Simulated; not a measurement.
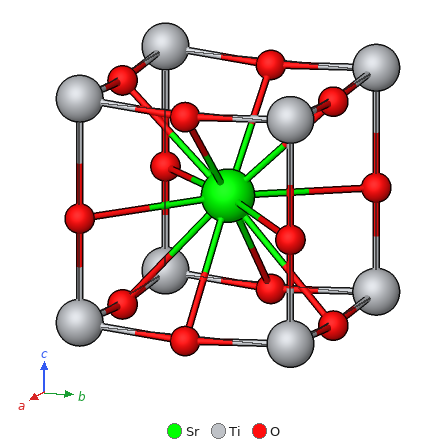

Structure drawing (ball-and-stick), viewed slightly off an axis. The frame is the simulation cell; atoms at its boundary are shown with their periodic copies.

The program read this input:
```yaml
crystal:
  lattice:
    - [3.9258415304, 0.0, 0.0]
    - [0.0, 3.9258415304, 0.0]
    - [0.0, 0.0, 3.988437501]
  atoms:
    - { symbol: Sr, position: [0.5, 0.5, 0.5081637248] }
    - { symbol: Ti, position: [0.0, 0.0, 0.0102563992] }
    - { symbol: O, position: [0.5, 0.0, 0.9753342346] }
    - { symbol: O, position: [0.0, 0.5, 0.9753342346] }
    - { symbol: O, position: [0.0, 0.0, 0.4749123568] }
basis:
  ecutwfc: 420
kpoints:
  mp_grid: { grid: [8, 8, 8] }
  band_path:
    path:
      - [[0.0, 0.0, 0.0], [0.0, 0.5, 0.0], [0.5, 0.5, 0.0], [0.0, 0.0, 0.0], [0.0, 0.0, 0.5], [0.0, 0.5, 0.5], [0.5, 0.5, 0.5], [0.0, 0.0, 0.5]]
      - [[0.0, 0.5, 0.0], [0.0, 0.5, 0.5]]
      - [[0.5, 0.5, 0.0], [0.5, 0.5, 0.5]]
    npoints: 14
hamiltonian:
  xc: pbe
  hubbard: { sites: [{ species: Ti, l: d, u_eff: 4.0 }] }
scf:
  occupations: { method: gaussian, width: 0.02 }
  n_extra_bands: 12
output:
  forces: true
  stress: true
  eigenvalues: true
  populations: true
  dos: { projected: true, de: 0.02, nscf_kmesh: { grid: [12, 12, 12] } }
  bader: true
  write_density: true
  write_potential: true
  elf: true
  volumetric_format: npy
```
Run as:
```sh
dft run input.yaml --threads 1 --pin off --max-ram 2560MiB --backend cpu --events-out ev --progress --plain --runs-dir out
```

The calculation used DFT PBE+U, scalar-relativistic, plane waves, PAW, with a basis cut at 420 eV, k-grid 8×8×8, Gaussian smearing of 0.02 eV, U_eff = 4.00 eV on Ti d, no spin polarisation.

### Give the Bader charge of each element.

Sr +1.59 e; Ti +2.35 e; O -1.32 e.

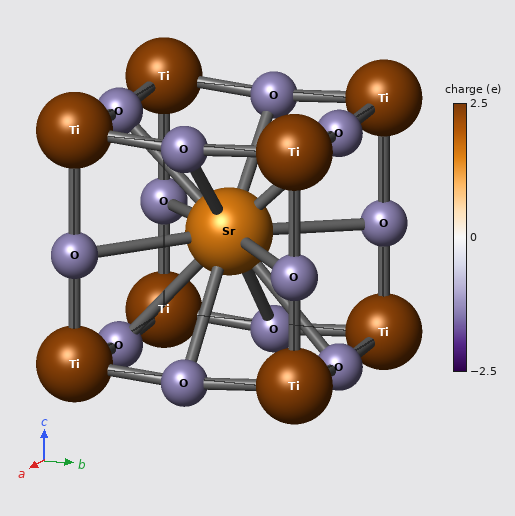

The atoms coloured by those charges.

The model was built from a structure type filled with these elements by a generator (whether the compound takes this form wasn't checked). Earlier steps of the study, as a rule a relaxation of our own, may have changed the cell and positions, so they can lie some per cent off the listed ones. A calculation with the program used it as input.

Cost: the PBE+U single point behind this (5 atoms in its input) needed 2.1 min (wall time) on one thread of Arm Neoverse V1, with a peak memory of 0.61 GiB. The host was shared, so the time is rough. The program was a development build.
